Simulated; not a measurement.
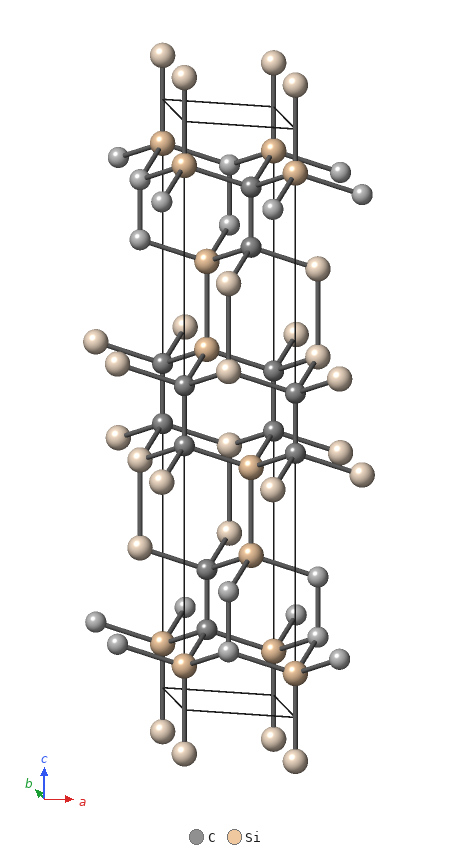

This ball-and-stick model is shown slightly off an axis. Lines trace the edges of the conventional unit cell. Outside the box, the atoms bonded to those within are drawn, in fainter colours.

SiC, space group R-3m (No. 166), a = 3.134 Å, b = 3.134 Å, c = 15.964 Å, α = 90.00°, β = 90.00°, γ = 120.00°. Provenance: a structure type filled with these elements by a generator (whether the compound takes this form wasn't checked). The cell was then strained or its atoms displaced on purpose. The program was used for an electronic-structure calculation on it.

This one geometry was computed with an electronic-structure code (DFT, plane waves, PAW) at three levels of theory: HSE06, PBE and r2SCAN. It was relaxed with r2SCAN and then strained.

Q: Which level gives the highest pressure at this volume, and what does that say about its equilibrium volume?

A: Highest: PBE (-3.6 GPa), which points to the largest equilibrium volume. Lowest, with the smallest volume: HSE06 (-8.0 GPa). Levels within 0.5 GPa of each other can't be told apart.

Q: How does the band gap change with the level of theory?

A: PBE: a gap of 0.69 eV, indirect; r2SCAN: a gap of 0.89 eV, indirect; HSE06: a gap of 1.46 eV, indirect.

Q: Collect the results in a table.

A:
| level | cutoff (eV) | k-mesh of the run's cell | gap (eV) | pressure (GPa) |
| --- | --- | --- | --- | --- |
| HSE06 | 420 | 6×6×6 | 1.46 | -8.0 |
| PBE | 420 | 10×10×10 | 0.69 | -3.6 |
| r2SCAN | 500 | 10×10×10 | 0.89 | -6.3 |

Gaps are taken on the k-mesh, the band path or extra points of each run.

Wall time of the runs with 4 atoms in the input: PBE single point, 1.5 s; r2SCAN single point, 2.9 s; HSE06 single point, 39 s. They ran on 4 threads (processor not recorded). Each time covers all that its run computed. The program was a development build.
